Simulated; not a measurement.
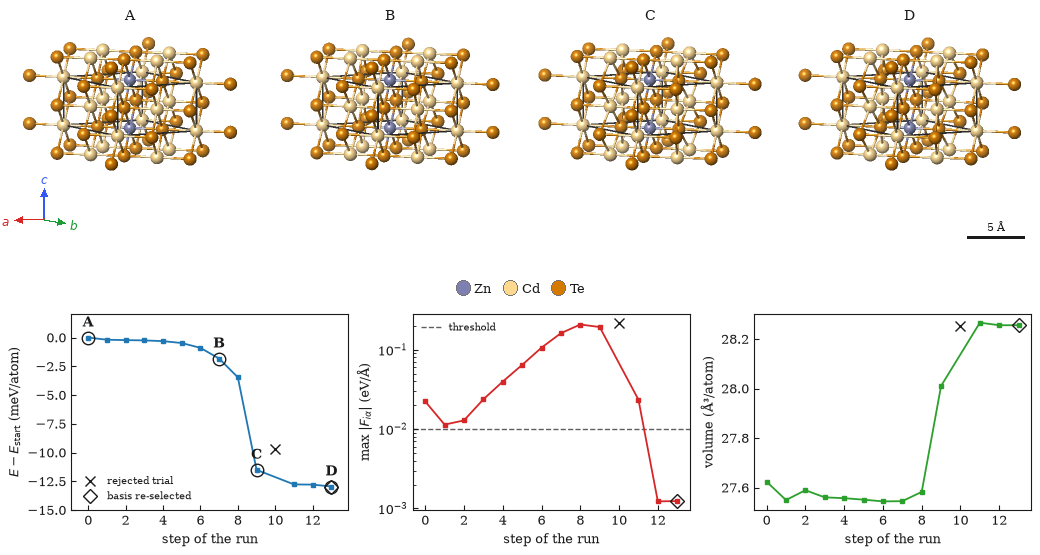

Frames of a relaxation of a crystal of ZnCd₃Te₄ (a generated structure, set up in Cmmm), marked on the history of the run. Style: ball-and-stick. Shown: the cell of the calculation, from a free direction.

Level of theory: DFT PBE, scalar-relativistic, plane waves, PAW. Settings: plane-wave cutoff 420 eV; k-point mesh 6 × 6 × 10; occupations gaussian; smearing width 0.1 eV; no spin polarisation; cell and atoms relaxed; force threshold 0.01 eV/Å; at most 80 steps.

Question: What happens along the run?

Answer: After 11 accepted moves (13 points after the start) the energy has fallen by 12.9 meV per atom. The largest force component goes from 0.022 to 0.0012 eV/Å. Pressure: −0.08 GPa at the start and 0.00 GPa at the end. The line search rejected the trial step at point 10 of the run, counted from 0. The SCF was repeated once at an unchanged geometry on a basis and grid sized afresh for the cell, which shifted the energy by 0.2 meV per atom at most. The largest moves relative to the cell, 0.31 Å, are those of Te atoms. Cd and Zn stay in place. The volume changes by +2.3 %, with a = b 7.389 → 7.461 Å (+1.0 %), c 4.284 → 4.290 Å (+0.2 %), γ 109.1° → 108.8°. Some distances before and after: Cd–Te 3.084 → 3.419 Å, Te–Zn 2.936 → 2.649 Å, Te–Zn 2.961 → 3.147 Å, Cd–Te 3.100 → 2.960 Å. Among the angles between lasting bonds that change: Cd–Te–Cd 177.2° → 165.6°, Te–Zn–Te 92.7° → 85.9°, Zn–Te–Zn 92.7° → 85.9°. The space group stays Cmmm (No. 65). Cost: 28 min on 1 thread of Intel(R) Xeon(R) Processor @ 2.70GHz, with other jobs on the host, peak memory 1.2 GiB. Energy changes below include the shifts from bases selected anew. From step 0 to 7: Te atoms move most (0.11 Å), volume −0.3 %, energy −1.8 meV per atom. From step 7 to 9: Te atoms move most (0.24 Å), volume +1.7 %, energy −9.7 meV per atom. From step 9 to 13: Te atoms move most (0.03 Å), volume +0.9 %, energy −1.4 meV per atom.

```tsv
step	E − E(0), meV/atom	largest force component, eV/Å	pressure, GPa	volume, Å³/atom	note
0	0.00	0.0223	-0.08	27.624	
1	-0.19	0.0114	0.04	27.550	
2	-0.22	0.0129	-0.03	27.590	
3	-0.25	0.0237	0.02	27.561	
4	-0.31	0.0397	0.04	27.557	
5	-0.47	0.0644	0.06	27.551	
6	-0.89	0.1063	0.12	27.544	
7	-1.83	0.1618	0.22	27.545	
8	-3.46	0.2082	0.29	27.583	
9	-11.50	0.1936	0.54	28.011	
10	-9.66	0.2195	-0.41	28.252	rejected
11	-12.76	0.0235	0.01	28.266	
12	-12.78	0.0012	0.00	28.256	
13	-12.95	0.0012	0.00	28.256	same geometry, new basis
```
